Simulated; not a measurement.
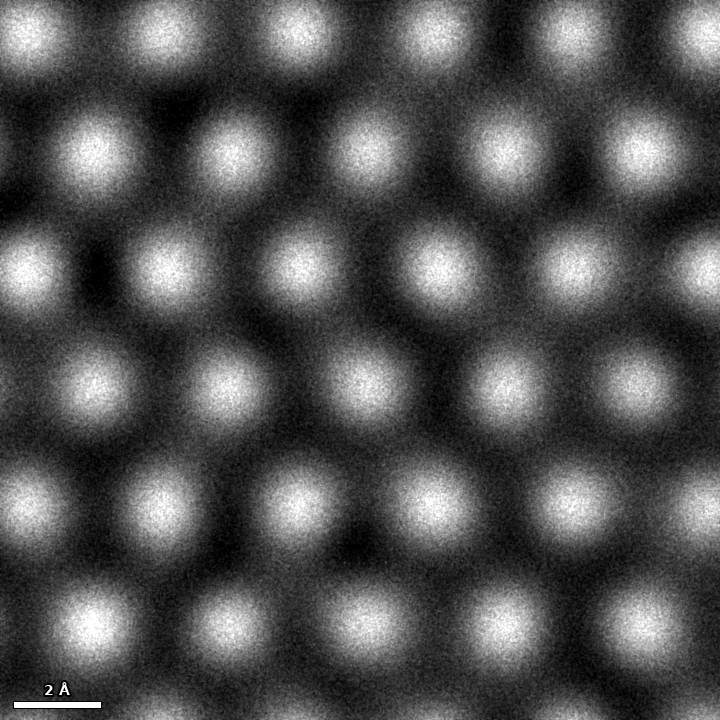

Integrated-DPC-like image of In (Im-3m, No. 229) along [111]. Simulated as the projected potential of neutral atoms (B = 0.3 Å²) blurred by a 1.30 Å probe, the thin-sample limit of integrated differential phase contrast. Shot noise and the speckle of an amorphous layer were added. Model: the geometry relaxed with the program, DFT, revPBE, plane waves (420 eV) with PAW, scalar-relativistic; the starting structure was generated, so it need not be a known form of this composition.

Question: Interpret the image.

Answer: The columns repeat on a hexagonal net with a repeat of 3.15 Å (plane group p6mm). All columns are alike (In). The shortest distance between visible columns is 3.15 Å in projection. Along the beam the structure repeats every 3.34 Å.

The revPBE relaxation behind this took 2.7 s on 2 threads (processor not recorded). The program was a development build.
